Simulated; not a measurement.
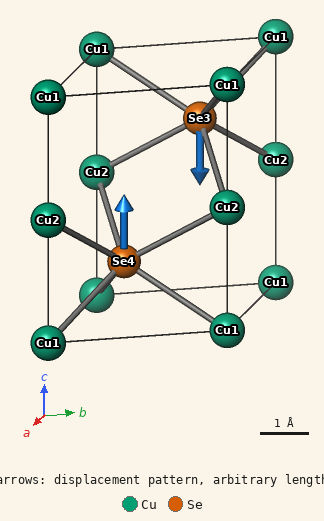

One vibrational mode of solid CuSe (a generated structure) at the zone centre. The blue arrows are the displacements of the atoms (eigenvector over the root of the mass), of arbitrary overall length and sign. A ball-and-stick model of the cell of the calculation, seen from a free direction.

These are results of an electronic-structure code, DFT PBE, scalar-relativistic, plane waves, PAW, not measurements.

Input
```yaml
crystal:
  lattice:
    - [3.8670036139, 0.0, 0.0]
    - [-1.933501807, 3.3489233662, 0.0]
    - [0.0, 0.0, 5.3289039834]
  atoms:
    - { symbol: Cu, position: [0.0, 0.0, 0.0] }
    - { symbol: Cu, position: [0.0, 0.0, 0.5] }
    - { symbol: Se, position: [0.3333333333, 0.6666666667, 0.75] }
    - { symbol: Se, position: [0.6666666667, 0.3333333333, 0.25] }
basis:
  ecutwfc: 420
kpoints:
  mp_grid: { grid: [12, 12, 10] }
hamiltonian:
  xc: pbe
scf:
  occupations: { method: fermi_dirac, width: 0.15 }
output:
  eigenvalues: true
phonons:
  method: dfpt
  eigenvectors: true
  qmesh: [2, 2, 1]
  temperatures: { t_max: 1000, t_step: 100 }
  qpath:
    path:
      - [[0.0, 0.0, 0.0], [0.5, 0.0, 0.0], [0.33333333, 0.33333333, 0.0], [0.0, 0.0, 0.0], [0.0, 0.0, 0.5], [0.5, 0.0, 0.5], [0.33333333, 0.33333333, 0.5], [0.0, 0.0, 0.5]]
      - [[0.5, 0.0, 0.5], [0.5, 0.0, 0.0]]
      - [[0.33333333, 0.33333333, 0.5], [0.33333333, 0.33333333, 0.0]]
    npoints: 8
```

Launched with:
```bash
dft run input.yaml --threads 1 --pin off --max-ram 3072MiB --backend cpu --events-out ev --progress --plain --runs-dir out
```

The frequencies depend somewhat on the k-mesh and the smearing.

> Describe the mode and give its frequency.

This is the B₁g mode at 158 cm⁻¹, optical level 5 of 6, counted from below, silent by symmetry (neither infrared- nor Raman-active). The Cu atoms stay at rest; all motion is along c; atoms of one kind move against one another, with no net shift of their sublattice.

The PBE phonon run behind this took 40 min of wall time on one thread of Arm Neoverse V1, with a peak memory of 2.1 GiB. The host was shared with other jobs. The program was a development build.
